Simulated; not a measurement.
This input was run:

```
crystal:
  lattice:
    - [-2.6193658569, 2.6193658569, 2.6193658569]
    - [2.6193658569, -2.6193658569, 2.6193658569]
    - [2.6193658569, 2.6193658569, -2.6193658569]
  atoms:
    - { symbol: Ge, position: [0.5, 0.0, 0.5] }
    - { symbol: Ge, position: [0.5, 0.5, 0.0] }
    - { symbol: Ge, position: [0.0, 0.5, 0.5] }
basis:
  ecutwfc: 420
kpoints:
  mp_grid: { grid: [12, 12, 12] }
  band_path:
    path:
      - [[0.0, 0.0, 0.0], [0.5, -0.5, 0.5], [0.0, 0.0, 0.5], [0.0, 0.0, 0.0], [0.25, 0.25, 0.25], [0.5, -0.5, 0.5]]
      - [[0.25, 0.25, 0.25], [0.0, 0.0, 0.5]]
    npoints: 14
hamiltonian:
  xc: pbe
scf:
  occupations: { method: gaussian, width: 0.1 }
  n_extra_bands: 7
output:
  forces: true
  stress: true
  eigenvalues: true
  populations: true
  dos: { projected: true, de: 0.02, nscf_kmesh: { grid: [15, 15, 15] } }
  bader: true
  write_density: true
  write_potential: true
  elf: true
  volumetric_format: npy
```

Run as:
```bash
dft run input.yaml --threads 1 --pin off --max-ram 2048MiB --backend cpu --events-out ev --progress --plain --runs-dir out
```

What does the calculation give for the electronic structure? The path is Γ–H–N–Γ–P–H|P–N.

A metal: 3 bands cross the Fermi level along this path. Bands cross the Fermi level on every line of the path. At Γ the nearest levels lie 2.74 eV below and 0.87 eV above the Fermi level. The density of states at the Fermi level is about 1.5 per eV and cell (mean within 0.25 eV), or 0.49 per atom.

The structure is an invented one, so it need not be a known or stable phase.

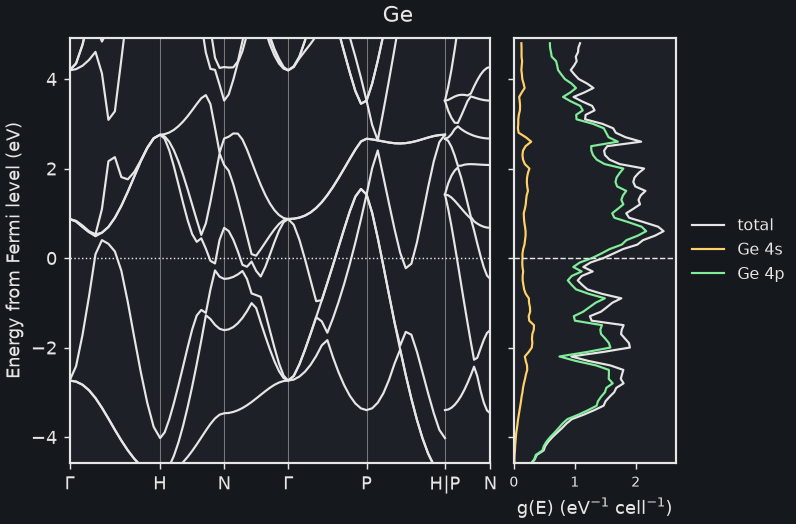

Band structure and density of states. Energies are counted from the Fermi level. The partial curves are projected on Löwdin-orthogonalised atomic shells.

Timing: the PBE single point behind this (3 atoms in its input) took 46 s of wall time on one thread of Arm Neoverse V2, with a peak memory of 0.47 GiB. The host was shared with other jobs. The program was a development build.
